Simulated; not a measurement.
# GW calculation of LiGaO₂ (part 2 of 2)

LiGaO₂ (R-3m, 4 atoms in the cell); G0W0 on r2SCAN, plane waves, PAW, no spin polarisation; cutoff 500 eV, 6×6×6 k-mesh, fixed occupations. The structure was built on a prototype by a generator; it need not be a known phase. The geometry comes from this level: r2SCAN. It belongs to a series of runs on one base structure; here: starting point.

Geometry of the input (Å; fractional positions):
```
1.4538  0.8394  4.8024
-1.4538  0.8394  4.8024
0.0000  -1.6788  4.8024
Li 1.0000  0.0000  0.0000
Ga 0.5000  0.5000  0.5000
O  0.2415  0.2415  0.2415
O  0.7585  0.7585  0.7585
```

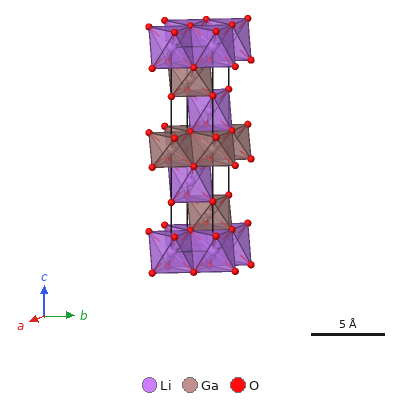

**Figure 1.** The structure (polyhedral view of the cell 3 times as large as that of the calculation, set on its symmetry axes, seen slightly off an axis; polyhedra are completed across the faces of the cell).

**Output, continued**
```
--- G₀W₀: contour deformation, 6 samples at zero and on the imaginary axis and 2 off it, 216 q-points, 132 empty bands' worth ---
  eigenvalues of the whole cell's RPA ε∞ on this k-mesh (on a slab, of 1 + 4πα/V) = 2.8853, 3.4148, 3.4148; static W/v taken at q = 0 is 0.293346
  bands read: the sum over 146 bands ends inside a degenerate multiplet in 1 slot, whose members it reads at an even weight; the widest, k=31: bands 146 to 147 (counted from 1) at 1/2 each
  gw.qp_kpoints: band_edges: 27 of 32 stored k-points solved, in 1 pass; an edge of the gap read off the rows below is read off those points alone
    valence top: of the k-points left out ik 19 came nearest to being solved in a further pass, in band 14 (counted from 1, as in the quasiparticle table): it holds the edge there only if its correction is more favourable than any solved in that band by at least 0.548 eV; those differ by 0.174 eV
    conduction bottom: of the k-points left out ik 19 came nearest to being solved in a further pass, in band 15 (counted from 1, as in the quasiparticle table): it holds the edge there only if its correction is more favourable than any solved in that band by at least 3.084 eV; those differ by 0.493 eV
    ik  band        ε_KS         Σx   Σc(E_QP)       V_xc       Z   E_QP_lin       E_QP  E_QP is
     0    13      6.8983   -28.0001     4.2421   -22.9820  0.7945     6.1172     6.1223  root
     0    14      6.8983   -28.0001     4.2421   -22.9820  0.7945     6.1172     6.1223  root
     0    15     11.9776   -12.1271    -3.6390   -16.7264  0.8452    12.9422    12.9378  root
     0    16     14.9747    -7.9975    -4.1114   -12.8101  0.8544    15.6787    15.6758  root
     1    13      6.8605   -26.3879     4.3014   -21.3147  0.7910     6.0834     6.0887  root
     1    14      6.9155   -27.3755     4.1864   -22.4320  0.7942     6.1536     6.1584  root
     1    15     13.3278   -13.0143    -3.7059   -17.8678  0.8352    14.4825    14.4755  root
     1    16     16.3875    -8.6235    -4.2672   -13.7235  0.8447    17.2249    17.2203  root
     2    13      6.4517   -26.3613     4.3690   -21.1147  0.7910     5.5668     5.5741  root
     2    14      6.7413   -27.3304     4.2290   -22.2920  0.7941     5.9262     5.9319  root
     2    15     14.9731   -12.7545    -4.1994   -18.2811  0.8304    16.3118    16.3003  root
     2    16     17.3948    -7.7878    -4.5336   -13.1052  0.8468    18.1831    18.1786  root
     3    13      5.7616   -25.9876     4.4445   -20.5011  0.7906     4.7084     4.7196  root
     3    14      6.6402   -27.3658     4.2563   -22.2720  0.7940     5.7965     5.8027  root
     3    15     15.0404   -11.4605    -4.3538   -17.0524  0.8396    16.2881    16.2785  root
     3    16     17.5576    -8.9324    -4.5265   -14.3771  0.8385    18.4821    18.4757  root
     4    13      6.8959   -26.5018     4.2959   -21.4404  0.7912     6.1251     6.1303  root
     4    14      6.9798   -27.3688     4.1686   -22.4611  0.7942     6.2361     6.2407  root
     4    15     13.3026   -12.7979    -3.7277   -17.6592  0.8363    14.4430    14.4361  root
     4    16     16.4131    -8.8208    -4.2684   -13.9357  0.8437    17.2644    17.2596  root
     5    13      6.2082   -26.8690     4.2701   -21.7045  0.7929     5.3064     5.3139  root
     5    14      6.9109   -26.9477     4.2921   -21.8694  0.7925     6.1194     6.1248  root
     5    15     14.8312   -13.1256    -4.0961   -18.5553  0.8274    16.1765    16.1649  root
     5    16     18.0055    -8.9711    -4.5823   -14.5056  0.8329    18.9650    18.9577  root
     7    13      5.9885   -26.4936     4.3550   -21.1748  0.7917     5.0157     5.0247  root
     7    14      6.7867   -27.2043     4.3237   -22.0519  0.7930     5.9519     5.9579  root
     7    15     15.7839   -13.0147    -4.4636   -18.9320  0.8260    17.2529    17.2376  root
     7    16     17.6929    -7.9841    -4.4541   -13.2743  0.8423    18.5341    18.5289  root
     8    13      6.1461   -26.9023     4.2907   -21.6990  0.7927     5.2258     5.2336  root
     8    14      7.0924   -27.2058     4.2820   -22.1688  0.7929     6.3325     6.3373  root
     8    15     14.7283   -13.0167    -4.0600   -18.3866  0.8281    16.0492    16.0381  root
     8    16     18.2662    -8.6989    -4.6078   -14.2365  0.8322    19.2036    19.1960  root
     9    13      6.9407   -27.2059     4.3507   -22.0589  0.7923     6.1388     6.1443  root
     9    14      6.9656   -27.6035     4.1974   -22.6433  0.7945     6.1980     6.2028  root
     9    15     14.6319   -11.5848    -4.1052   -16.8596  0.8370    15.8097    15.8014  root
     9    16     16.4147    -8.2436    -4.4237   -13.4882  0.8499    17.2399    17.2355  root
    10    13      6.1765   -26.6641     4.2939   -21.4506  0.7928     5.2490     5.2570  root
    10    14      6.8398   -27.2317     4.3582   -22.0464  0.7926     6.0066     6.0127  root
    10    15     15.5256   -12.3445    -4.4003   -18.1059  0.8315    16.8994    16.8868  root
    10    16     16.6616    -7.9256    -4.2714   -12.9876  0.8474    17.4564    17.4523  root
    12    13      6.9518   -27.7914     4.2174   -22.7979  0.7946     6.1707     6.1758  root
    12    14      6.9655   -27.6009     4.3783   -22.4120  0.7928     6.1491     6.1549  root
    12    15     15.0068   -11.6559    -4.3645   -17.2574  0.8399    16.2534    16.2439  root
    12    16     15.2905    -7.1371    -4.1176   -11.9062  0.8565    15.9445    15.9421  root
    13    13      6.9195   -27.9840     4.2345   -22.9795  0.7945     6.1446     6.1496  root
    13    14      6.9195   -27.9840     4.2345   -22.9795  0.7945     6.1446     6.1496  root
    13    15     12.2655   -12.4479    -3.6230   -17.0805  0.8424    13.2800    13.2751  root
    13    16     15.0686    -8.2654    -4.1178   -13.1077  0.8527    15.7962    15.7932  root
    14    13      6.5767   -26.1741     4.3062   -21.0639  0.7902     5.7668     5.7727  root
    14    14      6.9389   -27.5368     4.1951   -22.5821  0.7944     6.1744     6.1793  root
    14    15     13.7231   -13.4565    -3.7723   -18.4574  0.8314    14.9603    14.9518  root
    14    16     16.4354    -8.9299    -4.2798   -14.0736  0.8423    17.3044    17.2993  root
    15    13      6.0855   -25.7990     4.4054   -20.4731  0.7891     5.1565     5.1649  root
    15    14      6.7934   -27.4502     4.2250   -22.4232  0.7943     5.9859     5.9914  root
    15    15     15.1464   -12.8150    -4.2973   -18.4710  0.8302    16.5175    16.5052  root
    15    16     17.3486    -8.3868    -4.4784   -13.7348  0.8408    18.2240    18.2183  root
    16    13      6.1121   -26.3829     4.4038   -21.0079  0.7916     5.1317     5.1409  root
    16    14      6.7249   -27.4763     4.2442   -22.4118  0.7942     5.8988     5.9047  root
    16    15     15.0283   -11.4998    -4.3496   -17.0854  0.8396    16.2738    16.2642  root
    16    16     16.7385    -8.2563    -4.3097   -13.3877  0.8456    17.5647    17.5602  root
    17    13      6.8353   -27.4139     4.2129   -22.4135  0.7942     6.0425     6.0478  root
    17    14      6.8531   -26.9965     4.3429   -21.8396  0.7923     6.0331     6.0390  root
    17    15     14.7244   -12.2140    -4.1103   -17.5659  0.8335    15.9757    15.9660  root
    17    16     16.8421    -7.7464    -4.4762   -12.9903  0.8509    17.6138    17.6098  root
    18    13      6.5106   -26.0876     4.3076   -20.9555  0.7904     5.6799     5.6862  root
    18    14      7.0545   -27.5042     4.1624   -22.6149  0.7944     6.3231     6.3274  root
    18    15     13.6865   -13.0480    -3.8098   -18.0611  0.8333    14.8980    14.8898  root
    18    16     16.4755    -9.3971    -4.2776   -14.5702  0.8399    17.3766    17.3710  root
    21    13      6.0398   -26.5848     4.3362   -21.2979  0.7921     5.0806     5.0892  root
    21    14      6.9429   -27.4120     4.3320   -22.2752  0.7931     6.1324     6.1380  root
    21    15     15.6868   -12.8206    -4.4256   -18.6666  0.8275    17.1214    17.1072  root
    21    16     16.9466    -7.7479    -4.3389   -12.8721  0.8476    17.7360    17.7318  root
    22    13      6.5425   -26.6225     4.3594   -21.3961  0.7916     5.6686     5.6756  root
    22    14      7.0081   -27.7061     4.1959   -22.7528  0.7946     6.2459     6.2507  root
    22    15     14.8966   -12.0708    -4.2036   -17.5275  0.8344    16.1595    16.1496  root
    22    16     16.2531    -8.1447    -4.3276   -13.2683  0.8497    17.0532    17.0491  root
    23    13      6.2269   -26.5254     4.3061   -21.3008  0.7926     5.3003     5.3083  root
    23    14      6.6075   -26.9882     4.3712   -21.7584  0.7920     5.7421     5.7489  root
    23    15     15.4662   -12.1085    -4.4172   -17.8672  0.8337    16.8196    16.8076  root
    23    16     16.8605    -8.0946    -4.2607   -13.1679  0.8447    17.6775    17.6730  root
    24    13      6.3393   -26.6055     4.3737   -21.3228  0.7917     5.4226     5.4304  root
    24    14      6.3689   -26.7555     4.3937   -21.4607  0.7913     5.4603     5.4679  root
    24    15     16.0554   -12.3673    -4.5373   -18.3245  0.8296    17.4896    17.4752  root
    24    16     18.6390    -7.8772    -4.5351   -13.2822  0.8351    19.5156    19.5089  root
    25    13      6.6952   -27.1623     4.3726   -21.9273  0.7927     5.8260     5.8328  root
    25    14      6.8798   -27.6884     4.2252   -22.6733  0.7945     6.0846     6.0899  root
    25    15     15.0042   -11.5231    -4.3438   -17.0919  0.8399    16.2387    16.2293  root
    25    16     15.7236    -7.6178    -4.1687   -12.5053  0.8529    16.4455    16.4424  root
    26    13      6.9525   -28.0100     4.2285   -23.0172  0.7946     6.1832     6.1881  root
    26    14      6.9525   -28.0100     4.2285   -23.0172  0.7946     6.1832     6.1881  root
    26    15     12.8074   -12.7950    -3.6820   -17.5798  0.8381    13.9164    13.9102  root
    26    16     15.2633    -8.9489    -4.1268   -13.8583  0.8485    16.0497    16.0460  root
    27    13      6.4014   -26.3715     4.2622   -21.2858  0.7911     5.5716     5.5778  root
    27    14      7.0192   -27.6491     4.1851   -22.7197  0.7946     6.2703     6.2749  root
    27    15     14.1369   -13.7255    -3.9005   -18.9410  0.8280    15.4622    15.4518  root
    27    16     16.4525    -9.5308    -4.2634   -14.7007  0.8385    17.3649    17.3590  root
    28    13      6.0075   -25.6371     4.3886   -20.3008  0.7895     5.0509     5.0598  root
    28    14      6.9283   -27.6334     4.2078   -22.6502  0.7946     6.1478     6.1529  root
    28    15     15.1658   -12.8287    -4.3309   -18.5279  0.8305    16.5464    16.5340  root
    28    16     16.6143    -7.9820    -4.2927   -13.0613  0.8466    17.4050    17.4008  root
    29    13      6.2507   -26.4092     4.2426   -21.3124  0.7917     5.3897     5.3965  root
    29    14      7.0718   -27.6299     4.1702   -22.7301  0.7946     6.3378     6.3422  root
    29    15     14.1265   -13.5206    -3.9196   -18.7442  0.8289    15.4408    15.4306  root
    29    16     16.4618    -9.7993    -4.2562   -14.9785  0.8372    17.3909    17.3847  root
    31    13      6.9661   -28.0319     4.2272   -23.0417  0.7947     6.1984     6.2032  root
    31    14      6.9661   -28.0319     4.2272   -23.0417  0.7947     6.1984     6.2032  root
    31    15     13.0719   -12.8756    -3.7409   -17.7649  0.8364    14.2272    14.2202  root
    31    16     15.3626    -9.3912    -4.1273   -14.3374  0.8459    16.1857    16.1815  root
```

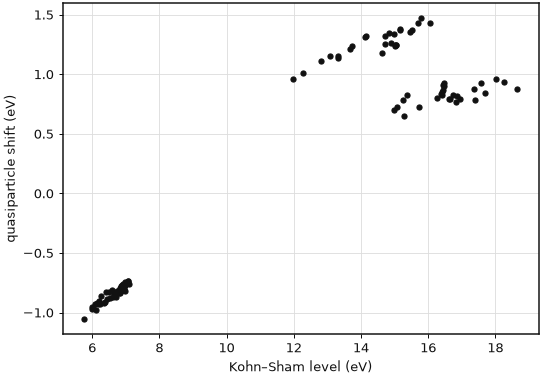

**Figure 2.** Quasiparticle corrections (linearised) against the Kohn–Sham levels, for the bands and k-points computed. On this mesh the gap goes from 4.89 to 6.60 eV.

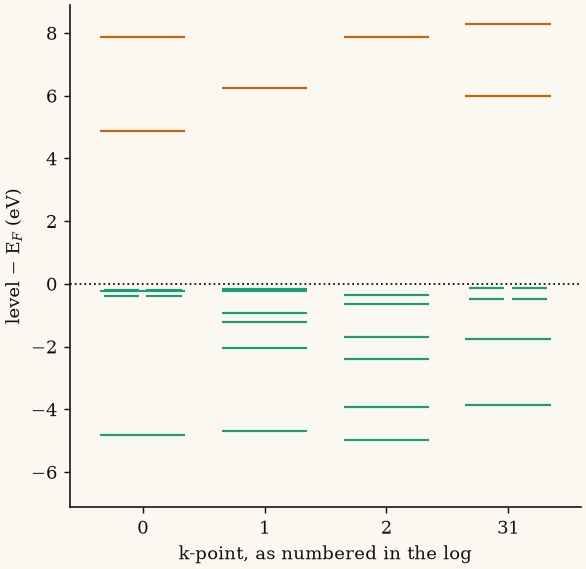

**Figure 3.** Kohn–Sham levels near the Fermi level (dotted) at the few k-points that the log prints; levels within 0.02 eV of each other stand side by side. Among these points the highest filled and lowest empty levels are 5.01 eV apart; the gap on the full mesh, 4.89 eV, has an edge at a point that isn't printed.

**Key numbers**

- outcome: converged
- space group (tolerance 0.01 Å): R-3m (166)
- electrons treated: 28
- free energy: −5136.0844 eV
- Fermi energy: 7.092 eV
- gap on the k-point mesh: 4.89 eV
- quasiparticle gap on the mesh: 6.60 eV
- hardware: 2 threads of Intel Xeon @ 2.90GHz (Ice Lake), 192 GiB of memory available, shared host
- wall time: 5.3 min (CPU time 9.6 min)
- peak memory: 0.73 GiB

**Remarks**

The GW levels are not extrapolated in basis or mesh.
